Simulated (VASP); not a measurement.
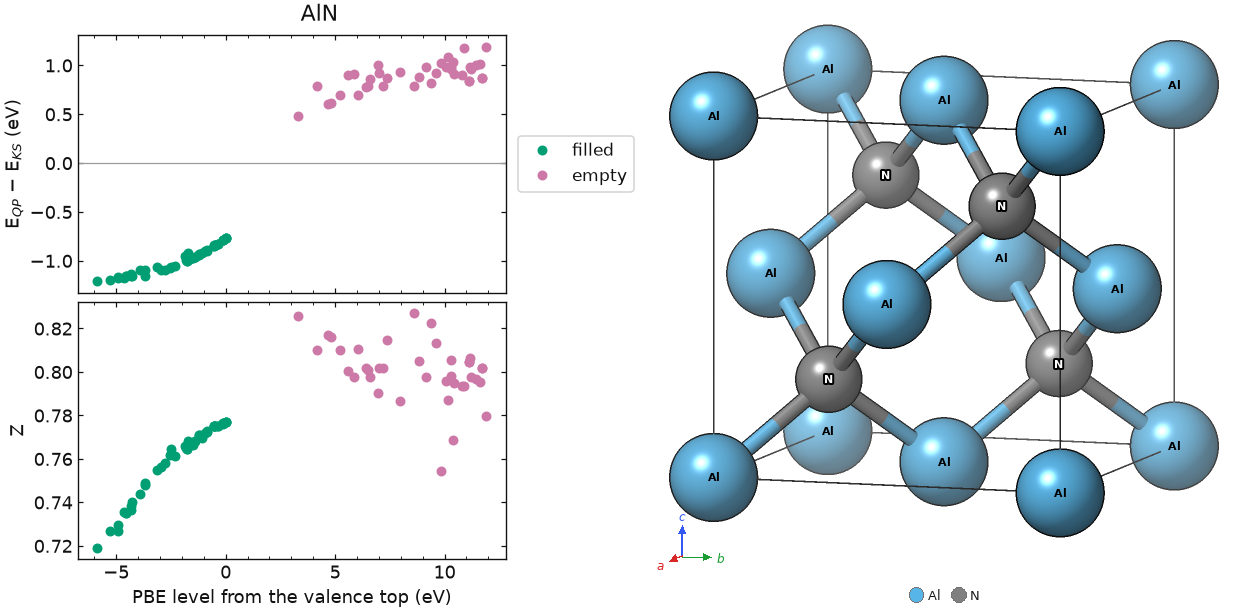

Quasiparticle corrections against the Kohn-Sham levels, at the k points for which they were computed, with the renormalisation factor Z below. The structure is drawn too. System: AlN, space group F-43m (No. 216), 2 atoms in the cell, zincblende type. Method: G0W0 on PBE, plane waves, PAW, 6×6×6 k mesh, 500 eV cutoff, Gaussian smearing of 0.01 eV (VASP 6.6.1).

The gap on the mesh goes from 3.31 eV in PBE to 4.56 eV, an opening of 1.25 eV. The valence top moves by −0.77 eV and the conduction bottom by +0.48 eV. A rigid shift does only roughly: within 3 eV of the edges the corrections spread by 0.3 eV among the filled and 0.4 eV among the empty levels. Z is 0.78 at the valence top and 0.83 at the conduction bottom.

These values hold for 62 empty bands and a screening cutoff of 120 eV on this mesh, not for the basis limit.
